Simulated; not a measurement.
# Pd: geometry relaxation (part 3 of 3)

Pd (Fm-3m, 1 atom in the cell); DFT with r2SCAN, PAW plane waves, spin–orbit coupling; cutoff 500 eV, 10×10×10 k-mesh, Fermi–Dirac smearing. The structure is a generated one, with these elements put on the sites of a known structure type; it need not be a known phase.

Geometry of the input (Å; fractional positions):
```
0.0000  1.9981  1.9981
1.9981  0.0000  1.9981
1.9981  1.9981  0.0000
Pd 0.0000  0.0000  0.0000
```

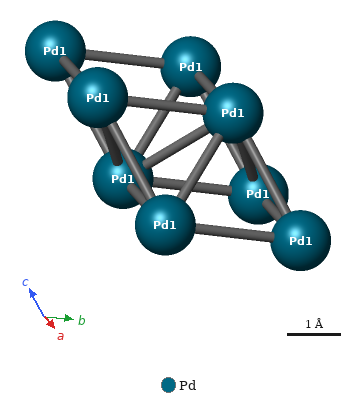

Figure 1. The geometry at step 5 of the log (ball-and-stick view of the reduced cell, seen at an oblique angle; atoms are numbered from 1 in the order of the input).

## Trajectory as extended XYZ (Å, eV, eV/Å), 8 frames, from step=1 to step=8
```
1
Lattice="0.0000 1.9981 1.9981 1.9981 0.0000 1.9981 1.9981 1.9981 0.0000" Properties=species:S:1:pos:R:3:forces:R:3 step=1 energy=-6978.47815 pressure_GPa=-9.81
Pd    0.0000    0.0000    0.0000    0.0000   0.0000   0.0000
1
Lattice="-0.0000 1.9163 1.9163 1.9163 -0.0000 1.9163 1.9162 1.9162 0.0000" Properties=species:S:1:pos:R:3:forces:R:3 step=2 energy=-6978.48109 pressure_GPa=13.05 accepted=F
Pd    0.0000    0.0000    0.0000    0.0000   0.0000   0.0000
1
Lattice="-0.0000 1.9613 1.9613 1.9613 -0.0000 1.9613 1.9613 1.9613 0.0000" Properties=species:S:1:pos:R:3:forces:R:3 step=3 energy=-6978.51176 pressure_GPa=-1.69
Pd    0.0000    0.0000    0.0000    0.0000   0.0000   0.0000
1
Lattice="-0.0000 1.9540 1.9540 1.9540 -0.0000 1.9540 1.9540 1.9540 0.0000" Properties=species:S:1:pos:R:3:forces:R:3 step=4 energy=-6978.51280 pressure_GPa=0.32
Pd    0.0000    0.0000    0.0000    0.0000   0.0000   0.0000
1
Lattice="-0.0000 1.9551 1.9552 1.9551 -0.0000 1.9552 1.9551 1.9551 0.0000" Properties=species:S:1:pos:R:3:forces:R:3 step=5 energy=-6978.51278 pressure_GPa=-0.01
Pd    0.0000    0.0000    0.0000    0.0000   0.0000   0.0000
1
Lattice="-0.0000 1.9551 1.9552 1.9551 -0.0000 1.9552 1.9551 1.9551 0.0000" Properties=species:S:1:pos:R:3:forces:R:3 step=6 energy=-6978.51125 pressure_GPa=-0.08
Pd    0.0000    0.0000    0.0000    0.0000   0.0000   0.0000
1
Lattice="-0.0000 1.9549 1.9549 1.9549 -0.0000 1.9549 1.9549 1.9549 0.0000" Properties=species:S:1:pos:R:3:forces:R:3 step=7 energy=-6978.51126 pressure_GPa=-0.00
Pd    0.0000    0.0000    0.0000    0.0000   0.0000   0.0000
1
Lattice="-0.0000 1.9549 1.9549 1.9549 -0.0000 1.9549 1.9549 1.9549 0.0000" Properties=species:S:1:pos:R:3:forces:R:3 step=8 energy=-6978.51126 pressure_GPa=-0.00
Pd    0.0000    0.0000    0.0000    0.0000   0.0000   0.0000
```

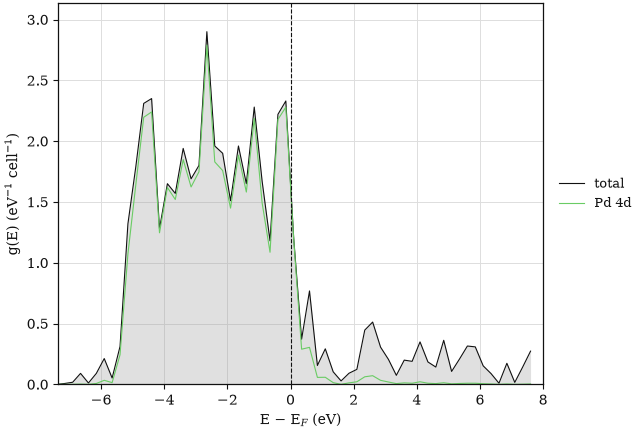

Figure 2. Density of states (projected on Löwdin-orthogonalised atomic shells), with energies from the Fermi level. There are states at the Fermi level: a metal at this level of theory.

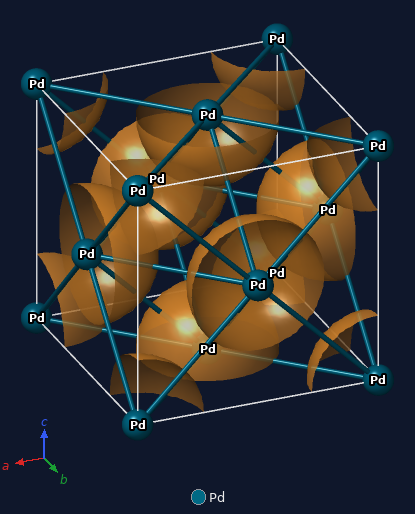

Figure 3. Isosurface of the valence charge density (pseudo) at 0.5 e/Å³ (orange), seen at an oblique angle. Sticks mark near contacts. The outline is the cell set on symmetry axes. At this value the density breaks into separate islands; it holds about 85 % of the electrons treated as valence (semicore included). It is pinched off along the Pd–Pd (2.76 Å) contacts. On the grid the lowest density along these lines, outside the cores, is 0.29 e/Å³ (Pd–Pd, 2.76 Å). The plotted fields are those of the smooth pseudo-waves, so they aren't physical inside the PAW spheres.

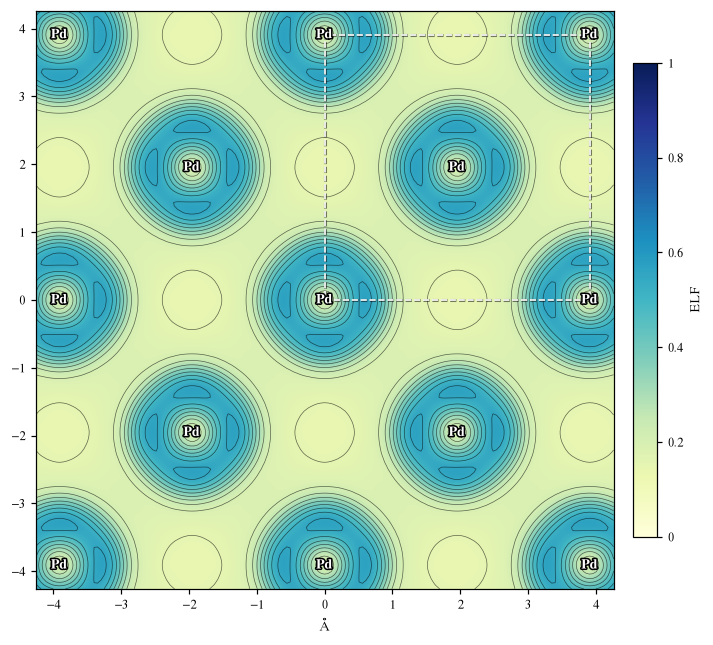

Figure 4. Electron localisation function on the (100) plane of the conventional cell. The plane passes through Pd nuclei. Pd–Pd (2.76 Å): the ELF is about 0.20 at the midpoint; no shared electron pair. The strong features right at Pd lie inside the PAW spheres (semicore, d or f shells) and say nothing about bonding.

## Results in brief

| quantity | value |
| --- | --- |
| outcome | converged |
| space group (tolerance 0.01 Å) | Fm-3m (225) |
| electrons treated | 18 |
| free energy | −6978.5113 eV |
| Fermi energy | 19.319 eV |
| net moment of the cell | 0.00 μB |
| integrated absolute moment | 0.00 μB |
| pressure | 0.00 GPa |
| final volume | 14.94 Å³ |
| electronic character | metal |
| largest force (length of the vector) at the end | under 0.001 eV/Å |
| final cell | a = 2.765 Å, b = 2.765 Å, c = 2.765 Å, α = 60.00°, β = 60.00°, γ = 60.00° |
| wall time | 4.7 min (CPU time 9.4 min) |
| peak memory | 0.62 GiB |

## Remarks

Warnings of the run: starting moments were lost or changed.

Hardware: 2 threads of AMD EPYC 7R43 (Zen 3). The host was shared with other jobs. The program was a development build.
